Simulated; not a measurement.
A series of calculations on Tl$_{12}$H

Part 1: Relaxation

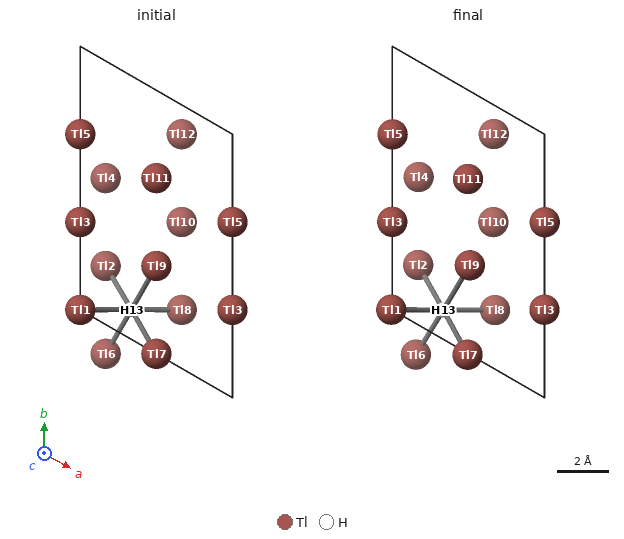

The structure of a defect cell of composition Tl12H before (left) and after (right) a relaxation, at one scale.

A ball-and-stick model of the cell of the calculation, seen along the c axis.

It is an interstitial H in hcp Tl. The run prepares the start of a later molecular dynamics calculation, from a guessed geometry.

Theory: DFT PBEsol, scalar-relativistic, plane waves, PAW.

The input:
```yaml
crystal:
  lattice:
    - [6.92, 0.0, 0.0]
    - [-5.19, 8.989344, 0.0]
    - [0.0, 0.0, 5.53254]
  atoms:
    - { symbol: Tl, position: [0.0, 0.0, 0.0] }
    - { symbol: Tl, position: [0.1666667, 0.2222222, 0.5] }
    - { symbol: Tl, position: [0.0, 0.3333333, 0.0] }
    - { symbol: Tl, position: [0.1666667, 0.5555556, 0.5] }
    - { symbol: Tl, position: [0.0, 0.6666667, 0.0] }
    - { symbol: Tl, position: [0.1666667, 0.8888889, 0.5] }
    - { symbol: Tl, position: [0.5, 0.0, 0.0] }
    - { symbol: Tl, position: [0.6666667, 0.2222222, 0.5] }
    - { symbol: Tl, position: [0.5, 0.3333333, 0.0] }
    - { symbol: Tl, position: [0.6666667, 0.5555556, 0.5] }
    - { symbol: Tl, position: [0.5, 0.6666667, 0.0] }
    - { symbol: Tl, position: [0.6666667, 0.8888889, 0.5] }
    - { symbol: H, position: [0.3364679, 0.1133875, 0.7392333] }
basis:
  ecutwfc: 420.0
kpoints:
  mp_grid: { grid: [3, 2, 3] }
hamiltonian:
  xc: pbesol
scf:
  occupations: { method: fermi_dirac, width: 0.15 }
  lower_state_search: "off"
relax:
  f_tol: 0.08
  max_steps: 25
  adjacent_minimum: "off"
```

Command:
```bash
dft run input.yaml --threads 4 --pin off --max-ram 10240MiB --backend cpu --events-out ev --progress --plain --runs-dir out
```

Summarise the run.

The largest move is that of Tl6, 0.080 Å roughly along [−3 −2 −1]. By element the largest moves are Tl 0.080 Å, H 0.060 Å. The lattice vectors keep their values. Some distances before and after: Tl9–H13 2.448 → 2.558 Å, Tl1–H13 2.479 → 2.565 Å, Tl7–H13 2.466 → 2.530 Å, Tl8–H13 2.381 → 2.412 Å. Over 8 geometry steps the energy falls by 40.5 meV per cell of the calculation. Largest force component left free by the constraints: 0.23 eV/Å at the start, 0.029 eV/Å at the end. The run took 32 s on 4 threads of Intel(R) Xeon(R) Platinum 8375C CPU @ 2.90GHz (Ice Lake) (shared host), peak memory 1 GiB.

Limits of the set-up: the k-point mesh may be coarse for a cell with partly filled bands; the periodic images lie only 5.5 Å apart, so the values are limited by the cell's size.

Part 2: Dynamics

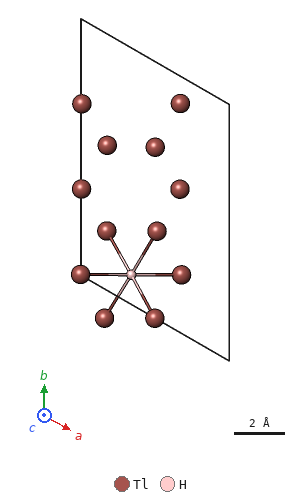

Starting frame of a dynamics run of Tl with an interstitial H (13 atoms in the cell). The picture is a ball-and-stick view of the simulation cell, seen along the c axis. Bonds to atoms that aren't drawn are left out.

All numbers below come from DFT PBEsol, scalar-relativistic, plane waves, PAW.

The input:
```yaml
crystal:
  lattice:
    - [6.92, 0.0, 0.0]
    - [-5.19, 8.989344, 0.0]
    - [0.0, 0.0, 5.53254]
  atoms:
    - { symbol: Tl, position: [-0.0069009, -0.00143477, 0.00686569] }
    - { symbol: Tl, position: [0.17023286, 0.22719313, 0.49438181] }
    - { symbol: Tl, position: [-0.00020014, 0.33398966, -0.01148231] }
    - { symbol: Tl, position: [0.17324143, 0.56194466, 0.49687362] }
    - { symbol: Tl, position: [0.00193041, 0.66659087, -0.00601363] }
    - { symbol: Tl, position: [0.1549896, 0.88197998, 0.49582008] }
    - { symbol: Tl, position: [0.49475871, -0.00510431, 0.00762893] }
    - { symbol: Tl, position: [0.67501078, 0.2243051, 0.49481902] }
    - { symbol: Tl, position: [0.50959441, 0.3391498, 0.00654039] }
    - { symbol: Tl, position: [0.66402759, 0.55445212, 0.50806153] }
    - { symbol: Tl, position: [0.49728715, 0.6625133, 0.00477573] }
    - { symbol: Tl, position: [0.66700327, 0.88943389, 0.51219074] }
    - { symbol: H, position: [0.33549293, 0.11170747, 0.7287717] }
basis:
  ecutwfc: 420.0
kpoints:
  mp_grid: { grid: [3, 2, 3] }
hamiltonian:
  xc: pbesol
scf:
  occupations: { method: fermi_dirac, width: 0.15 }
  lower_state_search: "off"
md:
  timestep: 0.5
  n_steps: 300
  ensemble: nve
  temperature: 1200.0
  initial_velocities: maxwell_boltzmann
  seed: 270818
```

Command:
```bash
dft run input.yaml --threads 4 --pin off --max-ram 10240MiB --backend cpu --events-out ev --progress --plain --runs-dir out
```

Question: Predict how the run goes.

Answer: Over the second half the temperature averages 644 K (spread ±98 K). The first frame carries almost no forces, so kinetic energy first flows into potential energy: the temperature drops from 1200 to 687 K within 82 fs, and without a thermostat its mean stays below the start. The potential energy still changes at the end, so equilibrium isn't shown. The potential energy in the second half lies on average 66.3 meV per atom above the first frame. Root-mean-square distances from the starting positions over the second half, with the common drift of all atoms taken out: H 2.16 Å, Tl 0.38 Å. The run lasts only 150 fs, too short to tell vibration from diffusion.

Along the run (each row but the first and the last is the mean over the interval that it begins):

```csv
time (fs),potential energy (meV/atom),T (K)
0.0,0.0,1200
15.0,22.0,1015
30.0,17.9,1050
45.0,36.5,894
60.0,36.8,892
75.0,53.8,749
90.0,56.2,729
105.0,64.5,659
120.0,74.5,575
135.0,82.3,510
150.0,75.0,571
```

The paths of the atoms:

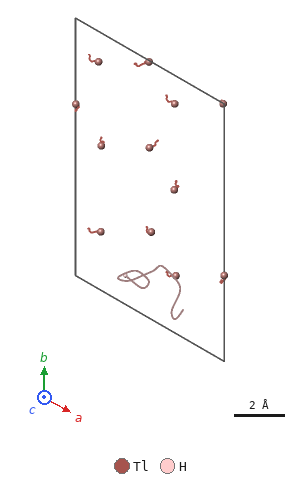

Limits of the set-up: the k-point mesh may be coarse for a cell with partly filled bands; the periodic images lie only 5.5 Å apart, so the values are limited by the cell's size.

The run took 13 min on 4 threads of Intel(R) Xeon(R) Platinum 8375C CPU @ 2.90GHz (Ice Lake), with other jobs on the host, peak memory 1.2 GiB.

Part 3: Dynamics

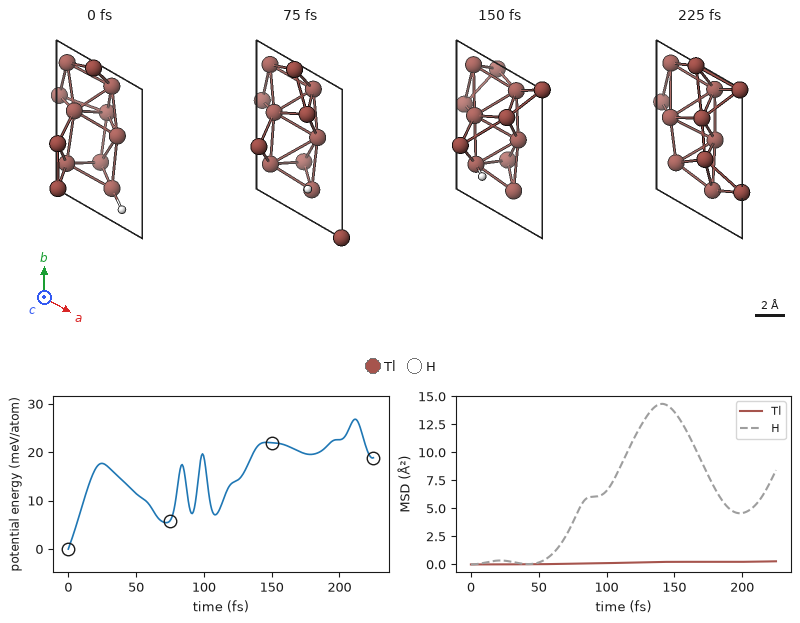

First-principles dynamics of Tl with an interstitial H (13 atoms in the cell), 225 fs long. It starts from the last geometry of an earlier run, with fresh velocities. Frames and the history of the run. A ball-and-stick model of the simulation cell, seen along the c axis. Atoms that leave the cell re-enter on the other side. Bonds to atoms that aren't drawn are left out.

Theory: DFT PBEsol, scalar-relativistic, plane waves, PAW. Settings: plane-wave cutoff 420 eV; k-point mesh 3 × 2 × 3; Fermi-Dirac smearing 0.15 eV; constant energy (NVE); velocities drawn for 840 K; time step 0.75 fs.

Describe the run.

Answer. Root-mean-square distances from the starting positions over the second half, with the common drift of all atoms taken out: H 3.05 Å, Tl 0.47 Å. Against the typical shortest distance between atoms in the first frame, about 3.0 Å, the H atoms make wide excursions, while the Tl atoms stay at their sites; the run is too short to say whether this is diffusion. 1 of the 13 free atoms end more than three quarters of that spacing from the start. The mean temperature in the second half is 671 K (standard deviation 31 K). The potential energy in the second half lies on average 20.1 meV per atom above the first frame.

Limits of the set-up: the k-point mesh may be coarse for a cell with partly filled bands; the periodic images lie only 5.5 Å apart, so the values are limited by the cell's size.

Cost: 13 min on 4 threads of Intel(R) Xeon(R) Platinum 8375C CPU @ 2.90GHz (Ice Lake) (shared host), peak memory 1.3 GiB.
